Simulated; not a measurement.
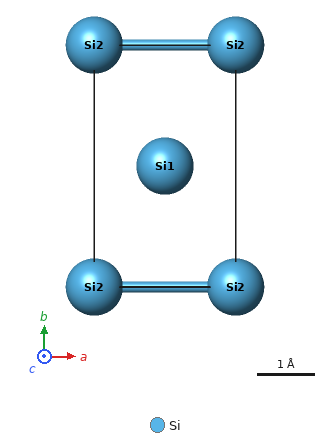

**Figure 1.** The structure as given in the input (ball-and-stick view of the cell of the calculation, along the c axis; atoms are numbered from 1 in the order of the input). An atom can appear more than once, as a periodic image.

## Si: single-point calculation

The run: single-point calculation of Si (2 atoms in the cell). Method and program: DFT PBE, scalar-relativistic, plane waves, PAW, no spin polarisation.

The structure was made by a generator, so it may or may not be a known phase. Figures and captions count atoms from 1; the log counts them from 0 in places.

## What the program printed
```
Engine: dft, x86_64-unknown-linux-gnu
Pseudopotentials: kind: paw
Pseudopotential: Si, paw, valence charge 4, recommended cutoff 420 eV (normal), Si.paw
Functional definition: PBE
  parameter kappa = 0.804
  parameter beta = 0.06672455060314922
  exchange = pbe_x(kappa = kappa, mu = beta*pi^2/3)
  correlation = pbe_c(beta = beta)
Crystal: 2 atoms, lattice volume = 26.236 Å³
Basis set: ecut = 420 eV, 515 PW (Γ), exchange–correlation on 36×60×36 points (8 copies of the dense FFT grid, shifted against one another)
Bands: 8, of which v1, the nominal top of the filled ones, is band 4 counted from 1 (3 counted from 0)
Symmetry: 8 space group operations
Space group: Pmmn (ITA 59), of the structure as read, at distance tolerance 3.0e-5 Å
k-points: 60 of 192
Non-local potential: Si, projectors of the file, l = 0: 2, l = 1: 2, l = 2: 2
PAW form: soft (Blöchl's): semilocal exchange-correlation on the pseudo side does not see the compensation charge
PAW one-centre angular grid: Si, 110 points (default); XC on 64 Gauss nodes
Initial density: superposition of atomic densities (neutral atoms: chi_scale 0, normalization atom), corrected by the library's trained network
Initial wavefunctions: pseudopotential atomic-orbital guess
Functional: x = pbe(κ = 0.804, μ = 0.2195149727645171), c = pbe(β = 0.06672455060314922)
SCF iter   1: F=—  HF=-1270.715083 eV  |F-HF|=—  |Δ(HF+E_count)|=         —  Δρ=4.09e-3  dr2=3.46e-3  ethr=1.77e-3  ⟨swp⟩=5.2  Hψ=3685  notcnv=0
preconditioner: auto → none  [metal: Δε(μ)=0.030 eV  Ē_g=11.101 eV  σ=0.100 eV  W_gap=0.17  n_scr=2 (ndim 8)  ℏωp=20.5 eV  f_vac=0.000  D(μ)=1.04/eV (n_scr^D=6)  sad-step TF]
SCF iter   2: F=—  HF=-1270.714569 eV  |F-HF|=—  |Δ(HF+E_count)|=   5.14e-4  Δρ=2.39e-3  dr2=1.18e-3  ethr=4.33e-5  ⟨swp⟩=1.0  Hψ=960  notcnv=0
SCF iter   3: F=—  HF=-1270.714309 eV  |F-HF|=—  |Δ(HF+E_count)|=   2.59e-4  Δρ=6.90e-5  dr2=6.07e-7  ethr=1.48e-5  ⟨swp⟩=1.9  Hψ=682  notcnv=0
SCF iter   4: F=—  HF=-1270.714289 eV  |F-HF|=—  |Δ(HF+E_count)|=   2.03e-5  Δρ=1.08e-5  dr2=1.22e-8  ethr=7.58e-9  ⟨swp⟩=2.4  Hψ=713  notcnv=0
iter 5 did not close the SCF: its close was put off for the readings that it lacked (scf_convergence_deferred on its scf_iter line)
SCF iter   5: F=-1270.714289 eV  HF=-1270.714289 eV  |F-HF|=3.21e-11  |Δ(HF+E_count)|=   1.27e-8  Δρ=1.17e-6  dr2=1.90e-10  ethr=1.52e-10  ⟨swp⟩=2.2  Hψ=701  notcnv=0
SCF iter   6: F=-1270.714289 eV  HF=-1270.714289 eV  |F-HF|=9.09e-13  |Δ(HF+E_count)|=  5.64e-11  Δρ=1.01e-7  dr2=1.48e-12  ethr=2.37e-12  ⟨swp⟩=1.4  Hψ=1545  notcnv=0
SCF 1 converged in 6 iterations: F = -1270.714289 eV  dr2 = 1.48e-12
  greatest PAW one-centre occupation: 0.654 electrons in one spin orbital (limit 2), on the Si atom at site 1 (counted from 0), in its partial waves of l = 0
```

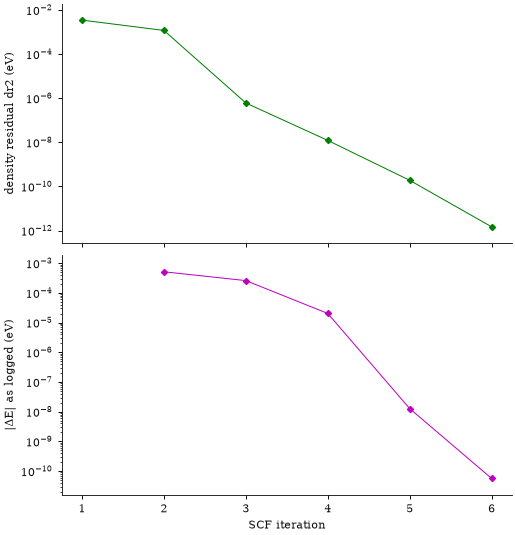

**Figure 2.** Convergence of the self-consistent field: density residual dr2 and size of the energy change against the SCF iteration. The residual falls at every step.

```
SCF converged after 6 iterations
Free energy (F): -1270.714289 eV
Harris-Foulkes:  -1270.714289 eV  (|F-HF|=9.09e-13)
Internal energy: -1270.708781 eV  (E = F + TS)
E sigma→0 (E₀):  -1270.711535 eV
Entropy (-TS):   -0.005508 eV (-2.754 meV/atom)
Fermi energy:    12.120904 eV
--- Per-component energies (eV) ---
  E_band       = 47.029518
  E_kinetic    = 87.892411
  E_local      = 7.527259  (includes V_loc(G=0)·N_el)
  E_nonlocal   = 51.689172
  E_hartree    = 1.459247
  E_xc         = -114.054026
  E_vxc        = -98.410032  (∫ρ·V_xc dr)
  E_paw        = -1025.180351  (= ΣΔE_a)
  E_vpaw       = -4.587797  (= ΣTr[D̂ρ^β])
  E_aug_tail   = 0.000012  (compensation charges beyond the density's cutoff)
  E_ewald      = -280.042506
  E_smearing   = -0.005508  (= −TS)
  E_closure    = 0.000000  (closes the sum)
  Σ components = -1270.714289   (vs F -1270.714289, Δ=0.00e0)
--- Forces (eV/Å), atoms counted from 1 ---
  atom   1  Si     0.00000000     0.00000000    -0.36135943
  atom   2  Si     0.00000000     0.00000000     0.36135943
  max |Σ_I F_I| component: 0.00e0 eV/Å
--- Stress (GPa, compression-positive) ---
        9.523784       0.000000       0.000000
        0.000000      22.013284       0.000000
        0.000000       0.000000      21.052883
  P = ⅓ Tr σ = 17.5300 GPa (175.300 kbar)
--- Band table (eV; the first three rows and the last of 60) ---
  k-point 0: bands = ["-3.3341", "4.2559", "4.4449", "17.7459", "18.2395", "19.2100", "20.5240", "23.8846"]
  k-point 1: bands = ["-2.9533", "4.6317", "4.7948", "14.5205", "18.0666", "18.5286", "22.5704", "22.7083"]
  k-point 2: bands = ["-1.8199", "5.7485", "5.8283", "10.0777", "16.3082", "18.2061", "19.0179", "22.2597"]
  k-point 59: bands = ["8.5646", "8.5646", "9.3072", "9.3072", "10.5638", "10.5638", "12.4034", "12.4034"]
```

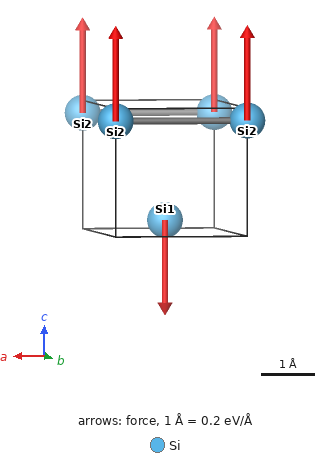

**Figure 3.** Forces on the atoms as red arrows (ball-and-stick view of the cell of the calculation, seen at an oblique angle; atoms are numbered from 1 in the order of the input). The largest act on Si1, Si2 (0.36 eV/Å). The geometry is not a stationary point of this energy.

The run was set up as follows.

## The input
```yaml
crystal:
  lattice:
    - [2.51470183, 0.0, 0.0]
    - [0.0, 4.30326967, 0.0]
    - [0.0, 0.0, 2.42446432]
  atoms:
    - { symbol: Si, position: [0.5, 0.5, 0.09692373] }
    - { symbol: Si, position: [0.0, 0.0, 0.90307627] }
basis:
  ecutwfc: 420
kpoints:
  mp_grid: { grid: [6, 4, 8] }
hamiltonian:
  xc: pbe
scf:
  occupations: { method: gaussian, width: 0.1 }
  lower_state_search: "off"
output:
  forces: true
  stress: true
  eigenvalues: true
```

Launched with:
```bash
dft run input.yaml --threads 1 --pin off --max-ram 2560MiB --backend cpu --events-out ev --progress --plain --runs-dir out
```

## Results in brief

- outcome: converged
- space group (tolerance 0.01 Å): Pmmn (59)
- electrons treated: 8
- free energy: −1270.7143 eV
- Fermi energy: 12.121 eV
- gap on the k-point mesh: none (metallic)
- pressure: 17.53 GPa
- largest force (length of the vector): 0.361 eV/Å
- hardware: 1 thread of Intel Xeon @ 2.50GHz (Skylake/Cascade Lake), 189 GiB of memory available, shared host
- wall time: 2.3 s
- peak memory: 0.29 GiB
